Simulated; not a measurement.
Li2TaO3

```
Li Ta O
1.0
     2.16426   -2.16433    0.00000
     2.16426    2.16433    0.00000
     0.00000    0.00000   12.36445
Li Ta O
4 2 6
Direct
  0.00000 0.00000 0.31488
  0.50000 0.50000 0.81488
  0.50000 0.50000 0.18512
  0.00000 0.00000 0.68512
  0.00000 0.00000 0.00000
  0.50000 0.50000 0.50000
  0.50000 0.50000 0.00000
  0.00000 0.00000 0.50000
  0.50000 0.50000 0.34385
  0.00000 0.00000 0.84385
  0.00000 0.00000 0.15615
  0.50000 0.50000 0.65615
```

Space group I4/mmm; a structure generated by program, which may or may not match a known phase; computed without spin polarisation.

Theory: DFT PBE, scalar-relativistic, plane waves, PAW.

Core electrons are frozen (PAW), and the valence fields are smoothed inside the atomic spheres.

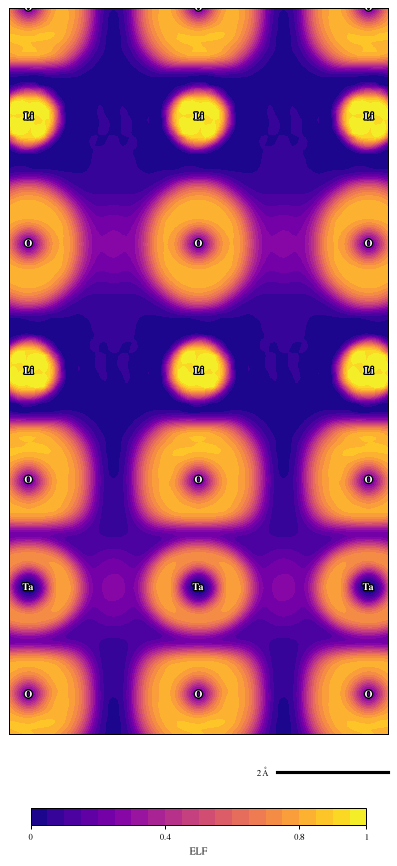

Figure 1. ELF on the (010) plane of the conventional cell.

### Read the bonding off the picture.

- The plane passes through Li, Ta and O nuclei.
- Ta–O (1.93 Å): the ELF peaks at about 0.80 in the valence shell of O, 0.6 Å from its nucleus, and drops to about 0.20 between the two atoms: no localised pair shows between them.
- Li–O (1.96 Å): the ELF peaks at about 0.85 in the valence shell of O, 0.8 Å from its nucleus, and is about 0.55 at the midpoint.
- Ta–Ta (3.06 Å): the ELF is about 0.25 at the midpoint: no shared electron pair shows on this line.
- The features right at Li and Ta lie inside the PAW spheres, where the map follows smoothed inner orbitals and isn't to be read closely.

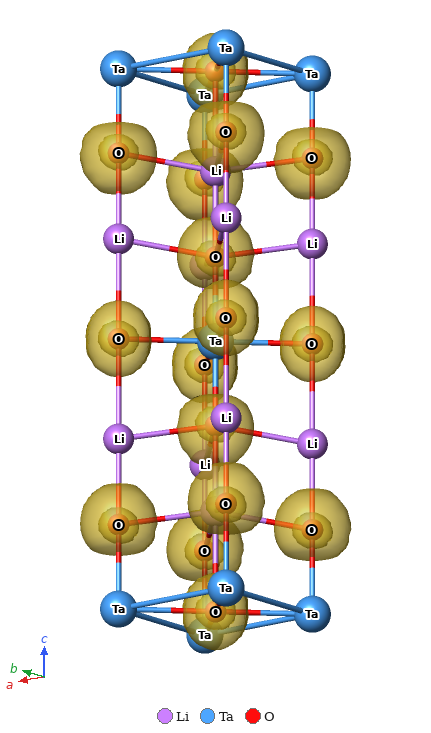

Figure 2. Isosurface of the electron localisation function at 0.75 (yellow), seen at an oblique angle. Core shells and regions of very low density are left out. Sticks mark near contacts.

### Identify the bonds, lone pairs and shells in this picture.

The surface consists of six regions wrapped around O (the valence shell of each), counted in one cell of 12 atoms. Regions shared between cells count once.

### Does the calculation make it a metal, or give it a gap?

It has no gap at the Fermi level in this calculation; for some compounds with open d or f shells that is a failure of the functional, or of the magnetic order tried, and not a property.

Time and hardware: the PBE cell relaxation behind this (6 atoms in its input) took 6.1 min of wall time on one thread of Intel Xeon at 2.5 GHz (Skylake/Cascade Lake), with a peak memory of 0.63 GiB. The command was `dft run input.yaml --threads 1 --pin off --max-ram 2560MiB --backend cpu --events-out ev --progress --plain --runs-dir out`. The host was shared with other jobs. The program was a development build.
